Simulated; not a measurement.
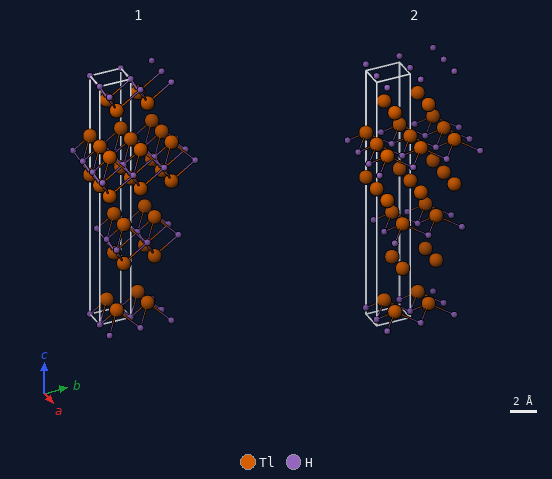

Two geometries of crystalline Tl₂H (built on the 3R molybdenite_160 type) (coarse preliminary run), drawn at one scale. One is the start of a relaxation, the other its converged end. The picture is a ball-and-stick view of the conventional cell (3 times the calculation's cell), repeated 2 × 2 × 1 with one cell outlined, seen slightly off an axis. Lengths and directions refer to the drawn axes.

Method: DFT PBE, scalar-relativistic, plane waves, PAW. Settings: plane-wave cutoff 420 eV; k-point mesh 6 × 6 × 6; occupations gaussian; smearing width 0.1 eV; no spin polarisation; cell and atoms relaxed; force threshold 0.04 eV/Å; at most 70 steps.

Which one is relaxed?

Structure 2 is the relaxed one. Case: 3R molybdenite type (R3m, No. 160). After 9 accepted moves (11 points after the start) the energy has fallen by 0.334 eV per cell of the calculation. The largest force component goes from 0.7 to 0.0078 eV/Å. Pressure: 6.76 GPa at the start and 0.01 GPa at the end. The line search rejected the trial step at point 2 of the run, counted from 0. At 1 point the geometry stayed and the basis and grid were re-selected for the new cell (energy shift of 5.4 meV per cell of the calculation at most each time). The atom that moves furthest relative to the cell is the H atom (0.50 Å along +c). Largest moves by element: H 0.50 Å, Tl 0.44 Å. The volume changes by +20.5 %, with a = b 3.295 → 3.578 Å (+8.6 %), c 19.138 → 19.557 Å (+2.2 %). Among the contacts that change: H–Tl 2.463 → 3.274 Å, H–Tl 2.463 → 2.309 Å. The space group stays R3m (No. 160).

The PBE cell relaxation behind this (3 atoms in its input) took 44 s of wall time on one thread of Arm Neoverse V1, with a peak memory of 0.35 GiB. The command was `dft run input.yaml --threads 1 --pin off --max-ram 2560MiB --backend cpu --events-out ev --progress --plain --runs-dir out`. The host was shared with other jobs. The program was a development build.
